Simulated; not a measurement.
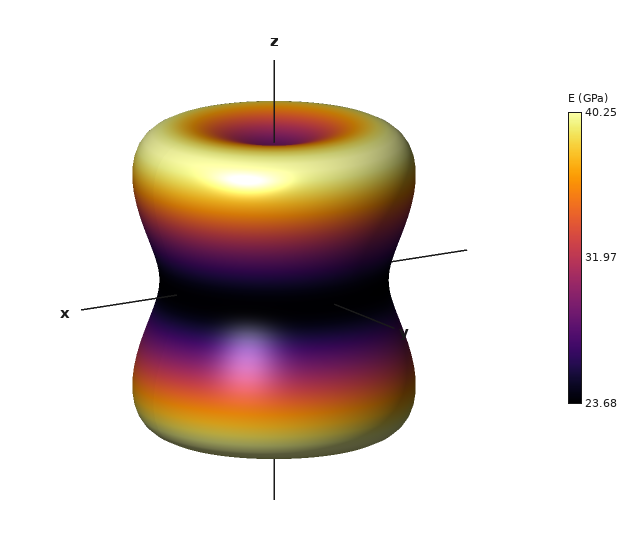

**Figure.** Young's modulus as a surface whose radius and colour give its value in each direction for AcBr₃, space group P6_3/m (No. 176) (cell built by us, not taken from a database).

Over all directions E runs from 24 to 40 GPa, a ratio of 1.70. E is 24 GPa along x, 24 GPa along y and 29 GPa along z, and 36 GPa along the body diagonal x + y + z. The Hill averages are K = 24 GPa and G = 13 GPa, Poisson's ratio 0.28; K/G = 1.92.

Computed with an electronic-structure code: plane-wave density functional theory, PAW datasets, Gaussian smearing 0.05 eV: elastic constants from the stress of strained cells with relaxed atoms, Voigt order in the Cartesian frame of the cell vectors, engineering shear strains. Level: PBE, no spin polarisation.

| setting | value |
| --- | --- |
| PAW set | soft_2 |
| wave cutoff | 600 eV |
| k mesh | 4×4×6 |

The given structure:
```xyz
8
Lattice="8.2558 0.0000 0.0000 -4.1279 7.1498 0.0000 0.0000 0.0000 4.7083" Properties=species:S:1:pos:R:3 pbc="T T T"
Ac    0.0000    4.7665    1.1771
Ac    4.1279    2.3833    3.5312
Br    1.9594    2.1600    1.1771
Br    5.4055    0.6169    1.1771
Br    5.0188    4.3728    1.1771
Br    2.1685    4.9898    3.5312
Br   -1.2776    6.5328    3.5312
Br   -0.8909    2.7769    3.5312
```

Time and hardware: a run of the PBE elastic-constant calculation behind this (8 atoms in its input) took 5.5 min of wall time on 4 threads of Arm Neoverse V2, with a peak memory of 2 GiB. The command was `dft run input.yaml --threads 4 --pin off --max-ram 6144MiB --backend cpu --events-out ev --progress --plain --runs-dir out`. The host was shared with other jobs. The program was a development build.
